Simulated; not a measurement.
Consider ZnCd$_{15}$S$_{16}$.

Input file:

```
crystal:
  lattice:
    - [4.1009837538, -7.1031122227, 0.0]
    - [4.1009837538, 7.1031122227, 0.0]
    - [0.0, 0.0, 13.361701767]
  atoms:
    - { symbol: Zn, position: [0.3333333333, 0.1666666667, -0.0001891973] }
    - { symbol: Cd, position: [0.3333333333, 0.1666666667, 0.4994282073] }
    - { symbol: Cd, position: [0.8332814084, 0.1665628168, -0.0012112844] }
    - { symbol: Cd, position: [0.8344386293, 0.1688772587, 0.5000966643] }
    - { symbol: Cd, position: [0.3334371832, 0.6667185916, -0.0012112844] }
    - { symbol: Cd, position: [0.3311227413, 0.6655613707, 0.5000966643] }
    - { symbol: Cd, position: [0.8332814084, 0.6667185916, -0.0012112844] }
    - { symbol: Cd, position: [0.8344386293, 0.6655613707, 0.5000966643] }
    - { symbol: Cd, position: [0.6628599033, 0.3314299516, 0.2463850064] }
    - { symbol: Cd, position: [0.6636227528, 0.3318113764, 0.7541322748] }
    - { symbol: Cd, position: [0.1685700484, 0.3314299516, 0.2463850064] }
    - { symbol: Cd, position: [0.1681886236, 0.3318113764, 0.7541322748] }
    - { symbol: Cd, position: [0.6666666667, 0.8333333333, 0.2510120325] }
    - { symbol: Cd, position: [0.6666666667, 0.8333333333, 0.7470938681] }
    - { symbol: Cd, position: [0.1685700484, 0.8371400967, 0.2463850064] }
    - { symbol: Cd, position: [0.1681886236, 0.8363772472, 0.7541322748] }
    - { symbol: S, position: [0.3333333333, 0.1666666667, 0.1754693293] }
    - { symbol: S, position: [0.3333333333, 0.1666666667, 0.6874201109] }
    - { symbol: S, position: [0.8329852421, 0.1659704842, 0.187365475] }
    - { symbol: S, position: [0.8350268255, 0.170053651, 0.6893175445] }
    - { symbol: S, position: [0.3340295158, 0.6670147579, 0.187365475] }
    - { symbol: S, position: [0.329946349, 0.6649731745, 0.6893175445] }
    - { symbol: S, position: [0.8329852421, 0.6670147579, 0.187365475] }
    - { symbol: S, position: [0.8350268255, 0.6649731745, 0.6893175445] }
    - { symbol: S, position: [0.6658189307, 0.3329094654, 0.4354091704] }
    - { symbol: S, position: [0.6489102275, 0.3244551138, 0.9432743278] }
    - { symbol: S, position: [0.1670905346, 0.3329094654, 0.4354091704] }
    - { symbol: S, position: [0.1755448862, 0.3244551138, 0.9432743278] }
    - { symbol: S, position: [0.6666666667, 0.8333333333, 0.4397422933] }
    - { symbol: S, position: [0.6666666667, 0.8333333333, 0.9357158193] }
    - { symbol: S, position: [0.1670905346, 0.8341810693, 0.4354091704] }
    - { symbol: S, position: [0.1755448862, 0.8510897725, 0.9432743278] }
basis:
  ecutwfc: 420
kpoints:
  mp_grid: { grid: [6, 6, 2] }
  band_path: { path: [[0.0, 0.0, 0.0], [0.05, 0.0, 0.0]], npoints: 1 }
hamiltonian:
  xc: pbesol
scf:
  occupations: { method: gaussian, width: 0.02 }
  n_extra_bands: 19
output:
  forces: true
  stress: true
  eigenvalues: true
  write_density: true
  write_potential: true
  elf: true
  volumetric_format: npy
```

Run with:

```sh
dft run input.yaml --threads 8 --pin off --max-ram 22528MiB --backend cpu --events-out ev --progress --plain --runs-dir out
```

Below, planes, directions and counts refer to the conventional cell (a = 8.20 Å, b = 8.20 Å, c = 13.36 Å, α = 90.00°, β = 90.00°, γ = 120.00°).

Space group P3m1; a generated structure, not necessarily the stable one.

Level of theory: DFT PBEsol, scalar-relativistic, plane waves, PAW.

Q: Predict the valence pseudo-density and electron localisation function between the atoms.

A: Zn–S (2.35 Å): ρ is about 0.49 e/Å³ halfway; the ELF peaks at about 0.90 in the valence shell of S, 0.9 Å from its nucleus, and is about 0.55 at the midpoint.
Cd–S (2.51 Å): the density is about 0.43 e/Å³ at the midpoint; the ELF peaks at about 0.90 in the valence shell of S, 0.8 Å from its nucleus, and is about 0.35 at the midpoint.

Q: Does the calculation give a band gap?

A: It is gapped, with a Kohn–Sham gap of 1.1 eV at the computed k-points, an upper bound to the gap of this method.

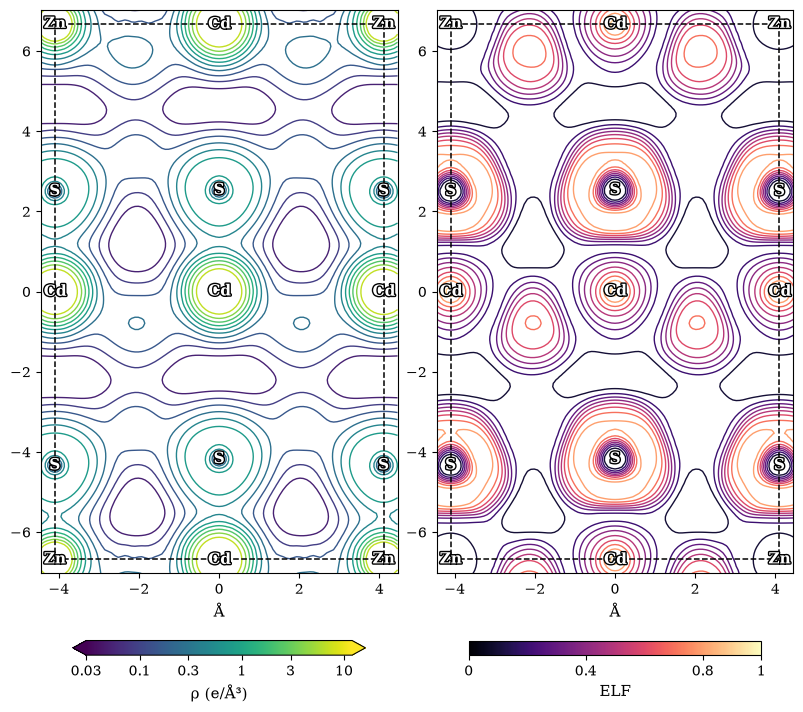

Computed valence pseudo-density and electron localisation function on the (010) plane of the conventional cell, in this order. 

Timing: the run behind this (32 atoms in its input) needed 38 s on 8 threads of Intel Xeon Platinum 8375C (Ice Lake), with a peak memory of 6.8 GiB. The host was shared, so the time is rough. The program was a development build.
